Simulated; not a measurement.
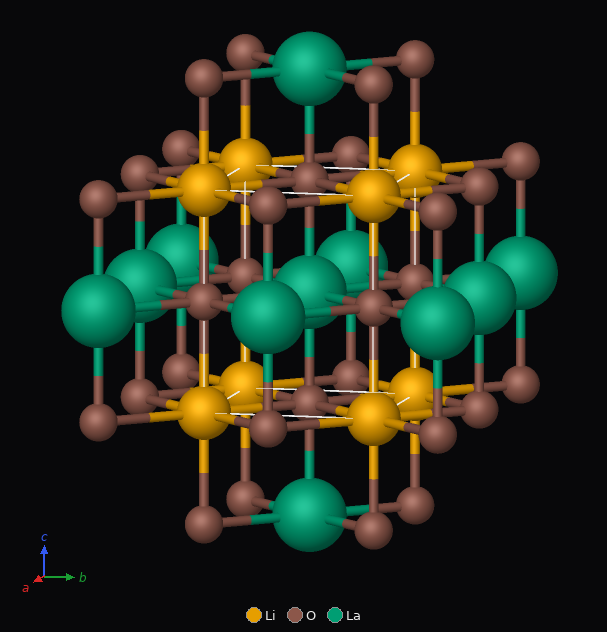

We look at a ball-and-stick model of the crystal slightly off an axis. The conventional unit cell is outlined; an atom on or near a face, edge or corner is repeated at each equivalent position. The bonded neighbours beyond the faces are included.

LiLaO2, space group P4/mmm (No. 123), a = 3.557 Å, b = 3.557 Å, c = 4.592 Å, α = 90.00°, β = 90.00°, γ = 90.00°. It derives from a structure type filled with these elements by a generator (whether the compound takes this form wasn't checked). Earlier steps of the study may have refined or changed the cell and positions. A calculation with the program used it as input.

This one geometry was computed with an electronic-structure code (DFT, plane waves, PAW) at six levels of theory: PBE with spin-orbit coupling, r2SCAN, LC-wPBE, HSE06, PBE and LDA. It was relaxed beforehand with r2SCAN.

**Which level gives the highest pressure at this volume, and what does that say about its equilibrium volume?**

Highest: PBE with spin-orbit coupling (1.2 GPa) and PBE (1.2 GPa), which points to the largest equilibrium volume. Lowest, with the smallest volume: LDA (-5.4 GPa). Levels within 0.5 GPa of each other can't be told apart.

**How does the band gap change with the level of theory?**

LDA: a gap of 1.25 eV, indirect; PBE with spin-orbit coupling: a gap of 1.38 eV, indirect; PBE: a gap of 1.41 eV, indirect; r2SCAN: a gap of 1.76 eV, indirect; HSE06: a gap of 2.65 eV, indirect; LC-wPBE: a gap of 8.03 eV, indirect.

**Collect the results in a table.**

| level | cutoff (eV) | k-mesh of the run's cell | gap (eV) | pressure (GPa) |
| --- | --- | --- | --- | --- |
| PBE with spin-orbit coupling | 420 | 8×8×6 | 1.38 | 1.2 |
| r2SCAN | 500 | 8×8×6 | 1.76 | 0.0 |
| LC-wPBE | 420 | 6×6×4 | 8.03 | -1.2 |
| HSE06 | 420 | 6×6×4 | 2.65 | -1.0 |
| PBE | 420 | 8×8×6 | 1.41 | 1.2 |
| LDA | 420 | 8×8×6 | 1.25 | -5.4 |

Gaps are taken on the k-mesh, the band path or extra points of each run.

Timing: 6 timed runs behind this (inputs of 4 atoms) took 2.1 to 77 s of wall time each (median 10 s), on 2 threads (processor not recorded). Of these: LDA single point, 2.1 s; PBE band structure, 3.4 s; r2SCAN single point, 5.6 s; LC-wPBE single point, 58 s; HSE06 single point, 77 s. Launch command: `dft run input.yaml --threads 2 --pin off --max-ram 2211MiB --backend cpu --events-out ev --progress --plain --runs-dir out`. Each time covers all that its run computed. The program was a development build.
